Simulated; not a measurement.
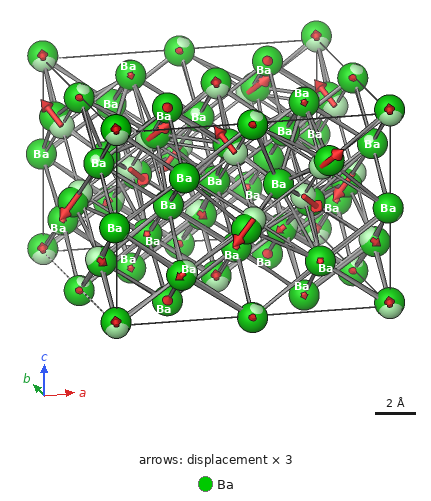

A relaxation of a defect cell of composition Ba. The starting structure is drawn faded, the final one solid; red arrows show the displacements, magnified 3 times.

Style: ball-and-stick. Shown: the conventional cell (2 times the calculation's cell) (origin shifted), slightly off an axis. Lengths and directions refer to the drawn axes.

It is an interstitial Ba in bcc Ba. The run was meant to prepare an end point of a later path (interstitial hop) calculation, from a guessed geometry; whether the relaxed structure still is that end point isn't judged here.

These are results of DFT PBE-D3(BJ), scalar-relativistic, plane waves, PAW, not measurements. (plane-wave cutoff 420 eV; k-point mesh 2 × 2 × 2; occupations gaussian; smearing width 0.15 eV; no spin polarisation; atoms relaxed in a fixed cell; force threshold 0.03 eV/Å; at most 60 steps)

What happened in the run?

Answer. The largest moves, 0.64 Å, are those of Ba atoms. The cell stays as it was. Near-neighbour distances that change, for instance: Ba–Ba 4.347 → 5.383 Å, Ba–Ba 4.347 → 5.350 Å, Ba–Ba 4.347 → 5.321 Å, Ba–Ba 5.020 → 4.057 Å. The energy falls by 2.546 eV per cell of the calculation in 12 accepted moves (14 points after the start). The largest force component goes from 2.9 to 0.022 eV/Å. The line search rejected the trial step at point 11 of the run, counted from 0. 1 step only repeated the SCF at the same geometry. The forces were under the threshold at step 4 (counted from 0), but the run went on from there.

Timing: the PBE-D3(BJ) relaxation behind this (17 atoms in its input) took 2.7 min of wall time on 4 threads of Arm Neoverse V1, with a peak memory of 2.8 GiB. The command was `dft run input.yaml --threads 4 --pin off --max-ram 10240MiB --backend cpu --events-out ev --progress --plain --runs-dir out`. The host was shared, so the time is rough. The program was a development build.
